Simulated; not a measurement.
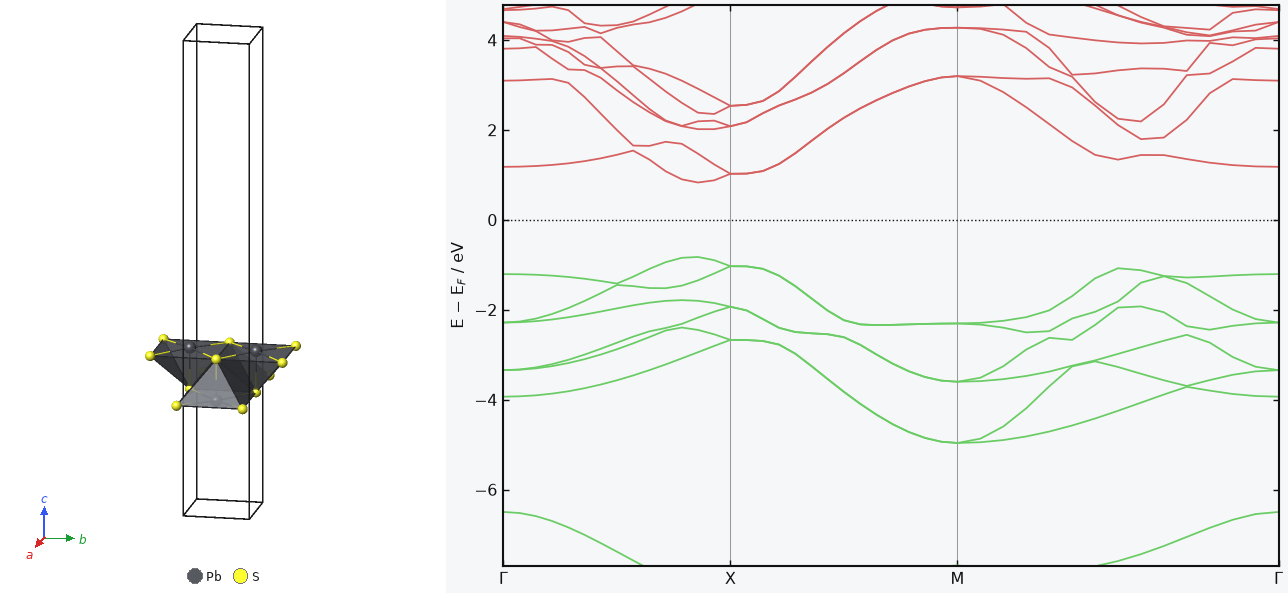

Describe the figure.

Band structure of PbS (sheet), 4 atoms in the cell, beside the structure. Computed with an electronic-structure code: DFT PBE, scalar-relativistic, plane waves, PAW, no spin polarisation, 6×6×1 k mesh. Energies are counted from the Fermi level.

The material is gapped. The gap along this path is 1.66 eV and direct: both edges lie between Γ and X. The top valence band spans 1.5 eV and the lowest conduction band 2.4 eV. The direct gaps are 2.39 eV at Γ, 5.50 eV at M and 2.06 eV at X.

The structure is an invented one, so it need not be a known or stable phase. Spin-orbit coupling is left out, which matters for Pb.

The PBE single point behind this (4 atoms in its input) took 98 s on one thread of Intel Xeon Platinum 8259CL (Skylake/Cascade Lake), with a peak memory of 0.82 GiB. The host was shared, so the time is rough. The program was a development build.
